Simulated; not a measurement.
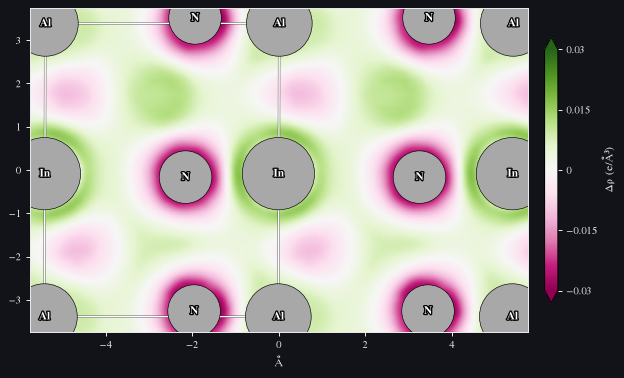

Al3In5N8. Difference of the valence pseudo-densities of two functionals at the same geometry, on the (011̄) plane of the calculation cell: PBEsol less r2SCAN.

Both computed with an electronic-structure code (plane waves, PAW), on the same k-point mesh. Grey discs cover the atomic cores.

### Where does the change of functional move the electrons?

Against r2SCAN, PBEsol gives more density around Al (+0.004 e/Å³ on average at 1.0 Å from the nucleus), more density around In (+0.013 e/Å³ on average at 1.1 Å from the nucleus), less density around N (−0.019 e/Å³ on average at 0.8 Å from the nucleus) and a change of −0.007 e/Å³ at the midpoint of Al–N and +0.010 e/Å³ at the midpoint of In–N.

Run times: of two timed runs behind this (inputs of 16 atoms), the shorter took 24 s of wall time and the longer 2.4 min, on 4 threads of AMD EPYC 9R45 (Zen 5) or Arm Neoverse V1. The hosts were shared, and the program was a development build.
